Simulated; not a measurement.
## Run report: Al, band-structure calculation (part 1 of 2)

System: Al (Fd-3m, 2 atoms in the cell).
Method: DFT, PBE, PAW with the program's default frozen-core files, scalar-relativistic, no spin polarisation.

Its volume is 0.70 times that of the source entry. It belongs to a series of runs on one base structure; here: volume scaled by 0.7, PAW files. Figures and captions count atoms from 1; the log counts them from 0 in places.

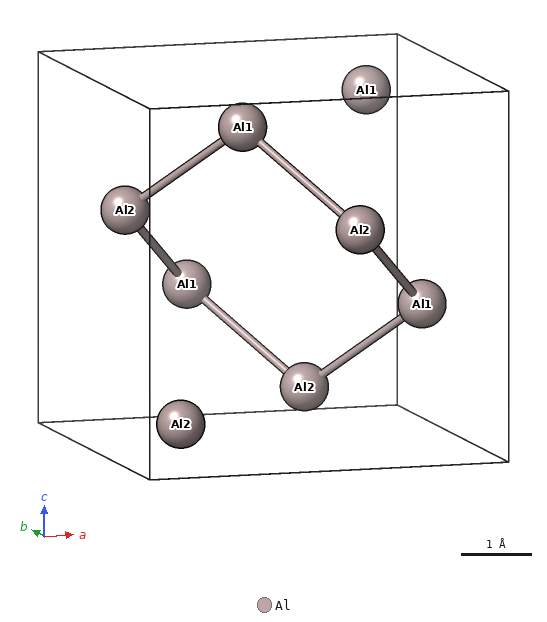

Figure 1. The structure (ball-and-stick view of the cell 4 times as large as that of the calculation, set on its symmetry axes, seen slightly off an axis; atoms are numbered from 1 in the order of the input).

The input
```yaml
crystal:
  lattice:
    - [0.0, 2.6858711144, 2.6858711144]
    - [2.6858711144, 0.0, 2.6858711144]
    - [2.6858711144, 2.6858711144, 0.0]
  atoms:
    - { symbol: Al, position: [-0.125, -0.125, -0.125] }
    - { symbol: Al, position: [0.125, 0.125, 0.125] }
kpoints:
  mp_grid: { grid: [12, 12, 12] }
  band_path:
    path:
      - [0.0, 0.0, 0.0]
      - [0.5, 0.0, 0.5]
      - [0.625, 0.25, 0.625]
      - [0.375, 0.375, 0.75]
      - [0.0, 0.0, 0.0]
      - [0.5, 0.5, 0.5]
      - [0.5, 0.25, 0.75]
      - [0.5, 0.0, 0.5]
    npoints: 8
scf:
  occupations: { method: fermi_dirac, width: 0.05 }
hamiltonian:
  xc: pbe
  pseudopotentials: { kind: paw }
output:
  forces: true
  stress: true
  eigenvalues: true
  populations: true
  dos: { projected: true, de: 0.2, e_range: [-14, 8] }
  write_density: true
  write_potential: true
  elf: true
  volumetric_format: npy
```

Launch command:
```bash
dft run input.yaml --threads 1 --pin off --max-ram 2048MiB --backend cpu --events-out ev --progress --plain --runs-dir out
```

Output
```
Engine: dft, x86_64-unknown-linux-gnu
Pseudopotentials: kind: paw
Pseudopotential: Al, paw, valence charge 3, recommended cutoff 420 eV (normal), Al.paw
Functional definition: PBE
  parameter kappa = 0.804
  parameter beta = 0.06672455060314922
  exchange = pbe_x(kappa = kappa, mu = beta*pi^2/3)
  correlation = pbe_c(beta = beta)
Crystal: 2 atoms, lattice volume = 38.751 Å³
Basis set: ecut = 420 eV, 749 PW (Γ), exchange–correlation on 54×54×54 points (8 copies of the dense FFT grid, shifted against one another)
Bands: 7, of which v1, the nominal top of the filled ones, is band 3 counted from 1 (2 counted from 0)
Symmetry: 48 space group operations
Space group: Fd-3m (ITA 227), of the structure as read, at distance tolerance 3.4e-5 Å
k-points: 72 of 1728
Non-local potential: Al, projectors of the file, l = 0: 2, l = 1: 2, l = 2: 1
PAW form: soft (Blöchl's): semilocal exchange-correlation on the pseudo side does not see the compensation charge
PAW one-centre angular grid: Al, 110 points (default); XC on 64 Gauss nodes
Initial density: superposition of atomic densities (neutral atoms: chi_scale 0, normalization atom), corrected by the library's trained network
Initial wavefunctions: pseudopotential atomic-orbital guess
Functional: x = pbe(κ = 0.804, μ = 0.2195149727645171), c = pbe(β = 0.06672455060314922)
SCF iter   1: F=—  HF=-1072.474289 eV  |F-HF|=—  |Δ(HF+E_count)|=         —  Δρ=1.50e-3  dr2=1.28e-3  ethr=1.77e-3  ⟨swp⟩=5.6  Hψ=4589  notcnv=0
preconditioner: auto → none  [metal: Δε(μ)=0.007 eV  Ē_g=8.121 eV  σ=0.050 eV  W_gap=0.03  n_scr=0 (ndim 8)  ℏωp=14.6 eV  f_vac=0.000  D(μ)=1.37/eV (n_scr^D=14)]
SCF iter   2: F=—  HF=-1072.474266 eV  |F-HF|=—  |Δ(HF+E_count)|=   2.35e-5  Δρ=6.34e-4  dr2=2.06e-4  ethr=2.14e-5  ⟨swp⟩=1.3  Hψ=1108  notcnv=0
SCF iter   3: F=—  HF=-1072.474298 eV  |F-HF|=—  |Δ(HF+E_count)|=   3.18e-5  Δρ=7.34e-5  dr2=1.60e-6  ethr=3.43e-6  ⟨swp⟩=2.0  Hψ=699  notcnv=0
SCF iter   4: F=—  HF=-1072.474302 eV  |F-HF|=—  |Δ(HF+E_count)|=   4.40e-6  Δρ=6.29e-6  dr2=9.62e-9  ethr=2.66e-8  ⟨swp⟩=2.4  Hψ=680  notcnv=0
iter 5 did not close the SCF: its close was put off for the readings that it lacked (scf_convergence_deferred on its scf_iter line)
SCF iter   5: F=-1072.474302 eV  HF=-1072.474302 eV  |F-HF|=4.80e-10  |Δ(HF+E_count)|=   1.13e-8  Δρ=1.81e-6  dr2=7.34e-10  ethr=1.60e-10  ⟨swp⟩=2.4  Hψ=698  notcnv=0
SCF iter   6: F=-1072.474302 eV  HF=-1072.474302 eV  |F-HF|=9.09e-13  |Δ(HF+E_count)|=  5.45e-10  Δρ=1.24e-7  dr2=5.31e-12  ethr=1.22e-11  ⟨swp⟩=4.6  Hψ=2167  notcnv=0
SCF 1 converged in 6 iterations: F = -1072.474302 eV  dr2 = 5.31e-12
  greatest PAW one-centre occupation: 0.537 electrons in one spin orbital (limit 2), on the Al atom at site 1 (counted from 0), in its partial waves of l = 0
```

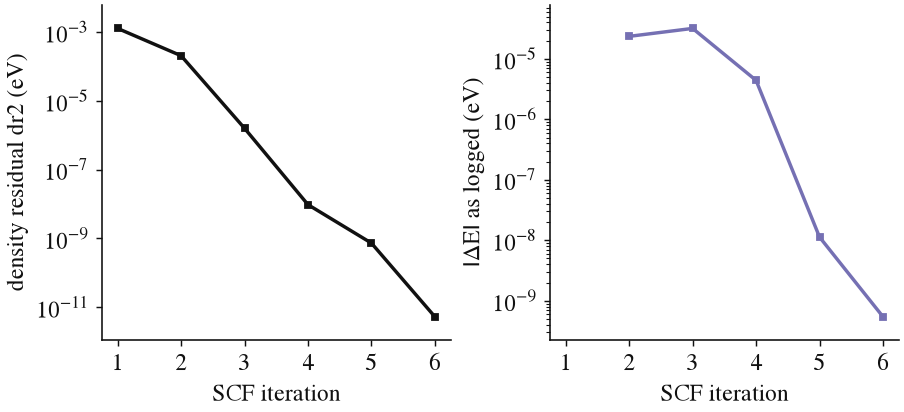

Figure 2. Convergence of the self-consistent field: density residual dr2 and size of the energy change against the SCF iteration. The residual falls at every step.

```
NSCF: frozen V_eff on 57 k-points
SCF converged after 6 iterations
Free energy (F): -1072.474302 eV
Harris-Foulkes:  -1072.474302 eV  (|F-HF|=9.09e-13)
Internal energy: -1072.463099 eV  (E = F + TS)
E sigma→0 (E₀):  -1072.468701 eV
Entropy (-TS):   -0.011203 eV (-5.602 meV/atom)
Fermi energy:    5.442852 eV
--- Per-component energies (eV) ---
  E_band       = 10.418339
  E_kinetic    = 47.019132
  E_local      = -2.731228  (includes V_loc(G=0)·N_el)
  E_nonlocal   = 25.183575
  E_hartree    = 3.547851
  E_xc         = -79.269544
  E_vxc        = -57.413652  (∫ρ·V_xc dr)
  E_paw        = -936.252839  (= ΣΔE_a)
  E_vpaw       = -8.735192  (= ΣTr[D̂ρ^β])
  E_aug_tail   = -0.000005  (compensation charges beyond the density's cutoff)
  E_ewald      = -129.960041
  E_smearing   = -0.011203  (= −TS)
  E_closure    = 0.000000  (closes the sum)
  Σ components = -1072.474302   (vs F -1072.474302, Δ=0.00e0)
--- Forces (eV/Å), atoms counted from 1 ---
  atom   1  Al    -0.00000000     0.00000000    -0.00000000
  atom   2  Al    -0.00000000    -0.00000000    -0.00000000
  max |Σ_I F_I| component: 1.48e-16 eV/Å
--- Stress (GPa, compression-positive) ---
       26.865904       0.000000      -0.000000
        0.000000      26.865904       0.000000
       -0.000000       0.000000      26.865904
  P = ⅓ Tr σ = 26.8659 GPa (268.659 kbar)
--- Band table (eV; the first three rows and the last of 72) ---
  k-point 0: bands = ["-4.1429", "8.2579", "8.2579", "8.2579", "10.0773", "10.0773", "10.0773"]
  k-point 1: bands = ["-4.0415", "7.3405", "8.0633", "8.0633", "10.3594", "10.3594", "10.4182"]
  k-point 2: bands = ["-3.7388", "5.7339", "7.7060", "7.7060", "10.5747", "10.8336", "10.8336"]
  k-point 71: bands = ["0.9342", "0.9342", "3.2397", "3.2397", "11.2335", "11.2335", "12.7757"]
--- Löwdin populations: 2 sites ---
  site symbol       q [e]
     0     Al      2.9739
     1     Al      2.9739
  spilling = 0.008690 (of n_electrons = 6.000000)
```

File bands.tsv
```
# k_distance	band_0	band_1	band_2	band_3	band_4	band_5	band_6
# fermi_ev = 5.442852
# lock_threshold_ev = 1e-6
# [0, 0, 0] at k_distance = 0.000000
# [0.5, 0, 0.5] at k_distance = 1.169674
# [0.625, 0.25, 0.625] at k_distance = 1.583216
# [0.375, 0.375, 0.75] at k_distance = 2.299492
# [0, 0, 0] at k_distance = 3.540118
# [0.5, 0.5, 0.5] at k_distance = 4.553085
# [0.5, 0.25, 0.75] at k_distance = 5.380169
# [0.5, 0, 0.5] at k_distance = 5.965006
# levels_relative_to = fermi_ev
# free_energy_ev = -1072.474302
# largest_residual_norms_ev = 5.436e-4 7.297e-4 9.532e-4 1.155e-3 1.086e-3 1.209e-3 1.955e-3
0.000000	-9.585774	2.815043	2.815043	2.815043	4.634411	4.634411	4.634411
0.146209	-9.509625	2.420492	2.420492	2.558153	4.429517	5.121546	5.121546
0.292418	-9.281664	1.729468	1.729468	1.891068	3.942630	6.083854	6.083854
0.438628	-8.903345	0.972616	1.064312	1.064312	3.374252	5.265366	7.182620
0.584837	-8.377239	-0.110630	0.494369	0.494369	2.844810	4.099165	8.326175
0.731046	-7.707277	-1.302427	0.041238	0.041238	2.413790	3.201662	9.476107
0.877255	-6.899286	-2.538538	-0.286489	-0.286489	2.112651	2.569042	10.614542
1.023464	-5.961742	-3.755947	-0.484379	-0.484379	1.961056	2.170013	11.709451
1.169674	-4.907356	-4.907356	-0.550516	-0.550516	1.974650	1.974650	12.402461
1.221366	-4.904968	-4.897914	-0.656818	-0.542625	1.983725	2.102493	12.258165
1.273059	-4.898581	-4.869587	-0.925106	-0.519028	2.010954	2.436419	11.936977
1.324752	-4.890781	-4.822401	-1.271514	-0.479702	2.056280	2.894525	11.555163
1.376445	-4.886423	-4.756418	-1.638843	-0.424740	2.119601	3.423773	11.155131
1.428137	-4.893435	-4.671671	-1.992984	-0.354352	2.200781	3.996238	10.752594
1.479830	-4.923550	-4.568244	-2.308682	-0.268753	2.299645	4.596148	10.354949
1.531523	-4.991727	-4.446256	-2.563931	-0.168266	2.415922	5.212134	9.966364
1.583216	-5.111928	-4.305817	-2.740561	-0.053257	2.549326	5.832641	9.589774
1.672750	-5.206472	-4.210974	-2.744751	-0.201345	2.887801	6.148427	8.932150
1.762285	-5.300733	-4.130377	-2.618782	-0.592900	3.588779	6.424907	8.009621
1.851819	-5.364127	-4.090940	-2.408527	-0.994958	4.429795	6.338075	7.430583
1.941354	-5.386126	-4.080677	-2.280589	-1.188859	5.045605	5.861786	7.411398
2.030888	-5.364127	-4.090940	-2.408527	-0.994958	4.429795	6.338075	7.430583
2.120423	-5.300733	-4.130377	-2.618782	-0.592900	3.588779	6.424907	8.009621
2.209957	-5.206472	-4.210974	-2.744751	-0.201345	2.887801	6.148427	8.932150
2.299492	-5.111928	-4.305817	-2.740561	-0.053257	2.549326	5.832641	9.589774
2.454570	-5.783732	-3.775306	-2.778695	0.373330	3.048078	7.471185	8.552628
2.609648	-6.662616	-3.085443	-2.319923	0.903557	3.680659	7.551312	7.691002
2.764726	-7.508804	-2.243930	-1.597376	1.494229	4.413747	6.661689	7.059313
2.919805	-8.238529	-1.263014	-0.702759	2.063900	5.166821	5.932491	6.470524
3.074883	-8.821486	-0.163204	0.309525	2.496895	5.364803	5.708724	5.888279
3.229961	-9.244278	1.014758	1.370363	2.724786	4.959087	5.372416	5.652378
3.385040	-9.500142	2.163792	2.337406	2.801340	4.715686	4.902301	5.096307
3.540118	-9.585774	2.815043	2.815043	2.815043	4.634411	4.634411	4.634411
3.666739	-9.528674	2.243963	2.697548	2.697548	4.803612	4.803612	4.875730
3.793360	-9.357891	1.118769	2.444058	2.444058	5.100916	5.171206	5.171206
3.919981	-9.075127	-0.127610	2.176771	2.176771	5.122570	5.458179	5.458179
4.046601	-8.683928	-1.367155	1.947799	1.947799	5.046136	5.428122	5.428122
4.173222	-8.191741	-2.544923	1.772398	1.772398	4.952132	5.181046	5.181046
4.299843	-7.616953	-3.619955	1.652518	1.652518	4.876199	4.918129	4.918129
4.426464	-7.022443	-4.518230	1.583865	1.583865	4.735683	4.735683	4.829831
4.553085	-6.688891	-4.953496	1.561705	1.561705	4.671452	4.671452	4.814537
4.656470	-6.651491	-4.921194	1.240169	1.454152	4.595484	4.748793	5.145830
4.759856	-6.539591	-4.825273	0.536016	1.137385	4.472418	4.862595	5.990837
4.863242	-6.354207	-4.670108	-0.266909	0.647894	4.439914	5.038167	7.004370
4.966627	-6.097299	-4.466408	-1.052981	0.054558	4.535775	5.275780	7.862367
5.070013	-5.772395	-4.242392	-1.756793	-0.574545	4.745351	5.563709	7.860321
5.173398	-5.386126	-4.080677	-2.280589	-1.188859	5.045605	5.861786	7.411398
5.276784	-4.952731	-4.158181	-2.441115	-1.748618	5.411046	6.010578	7.136482
5.380169	-4.508662	-4.508662	-2.203149	-2.203149	5.790678	5.790678	7.332802
5.453274	-4.528907	-4.528907	-2.152176	-2.152176	5.465423	5.465423	7.685436
5.526378	-4.583266	-4.583266	-2.006435	-2.006435	4.848260	4.848260	8.384634
5.599483	-4.657119	-4.657119	-1.783712	-1.783712	4.190706	4.190706	9.177828
5.672588	-4.735218	-4.735218	-1.505792	-1.505792	3.555273	3.555273	10.000660
5.745692	-4.805741	-4.805741	-1.197363	-1.197363	2.971285	2.971285	10.819641
5.818797	-4.860793	-4.860793	-0.892691	-0.892691	2.471534	2.471534	11.587963
5.891901	-4.895525	-4.895525	-0.648854	-0.648854	2.111476	2.111476	12.185123
5.965006	-4.907356	-4.907356	-0.550516	-0.550516	1.974650	1.974650	12.402461
```

File dos.tsv
```
# E-E_F[eV]	g_bin_mean(E)[states/eV]	N(E)
# format = dft-dos/2
# fermi_ev = 5.442852
# fermi_mp_grid = 12 12 12
# fermi_mp_shift = 0 0 0
# tetrahedron_fermi_ev = 5.411840
# g_bin_mean(E): the states in a bin one row spacing wide, centred on E, divided by that spacing. States that the method places at a single energy (under output.dos.method: tetrahedron, those of a tetrahedron whose four corners have one energy) are counted whole in the row whose bin holds that energy (on the edge of two bins, in the lower row). The sum of g_bin_mean over a run of rows, times the row spacing, is the number of states from half a spacing under the first of them to half a spacing over the last (a plain sum, not the trapezoid rule).
-14.000000	0.000000e0	0.000000e0
-13.800000	0.000000e0	0.000000e0
-13.600000	0.000000e0	0.000000e0
-13.400000	0.000000e0	0.000000e0
-13.200000	0.000000e0	0.000000e0
-13.000000	0.000000e0	0.000000e0
-12.800000	0.000000e0	0.000000e0
-12.600000	0.000000e0	0.000000e0
-12.400000	0.000000e0	0.000000e0
-12.200000	0.000000e0	0.000000e0
-12.000000	0.000000e0	0.000000e0
-11.800000	0.000000e0	0.000000e0
```

Run time: the run behind this (2 atoms in its input) needed 1.1 s of wall time on one thread of Intel Xeon 6975P-C (Granite Rapids), with a peak memory of 0.32 GiB. The host was shared, so the time is rough. The program was a development build.
